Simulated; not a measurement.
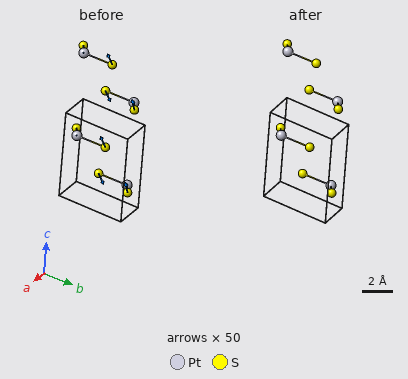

The structure of a crystal of PtS₂ (built on the TiO2-15 type type) before (left) and after (right) a relaxation, at one scale. The blue arrows give the displacements (the part carried along by the change of the cell is left out), 50 times their true length.

A ball-and-stick model of the cell of the calculation, repeated 1 × 1 × 2 with one cell outlined, seen slightly off an axis.

These are results of an electronic-structure code, DFT, r2SCAN+rVV10, plane waves, PAW, not measurements. Settings: plane-wave cutoff 500 eV; k-point mesh 6 × 6 × 4; occupations fermi dirac; smearing width 0.03 eV; no spin polarisation; cell and atoms relaxed; force threshold 0.01 eV/Å; at most 120 steps.

Describe what moved and what it gained.

The largest moves relative to the cell, 0.020 Å, are those of S atoms. Largest moves by element: S 0.020 Å, Pt 0.002 Å. Cell: a = b 4.705 → 4.720 Å (+0.3 %), c 5.717 → 5.800 Å (+1.5 %), α 109.1° → 110.0°, β 109.1° → 110.0°, γ 87.6° → 86.1°. Volume +1.2 %. Among the contacts that change: Pt–S 2.343 → 2.351 Å, Pt–S 2.370 → 2.375 Å, Pt–S 2.501 → 2.505 Å. Among the angles between lasting bonds that change: S–Pt–S 65.4° → 67.6°. The space group stays C2/c (No. 15). After 6 accepted moves (7 points after the start) the energy has fallen by 2.8 meV per atom. The largest force component goes from 0.13 to 0.0047 eV/Å. Pressure: 1.56 GPa at the start and 0.01 GPa at the end. The SCF was repeated once at an unchanged geometry on a basis and grid sized afresh for the cell, which shifted the energy by 0.1 meV per atom at most.

Run time: the r2SCAN+rVV10 relaxation behind this (6 atoms in its input) took 1.8 min (wall time) on 2 threads of Arm Neoverse V1, with a peak memory of 0.85 GiB. Launch command: `dft run input.yaml --threads 2 --pin off --max-ram 2211MiB --backend cpu --events-out ev --progress --plain --runs-dir out`. The host was shared, and the program was a development build.
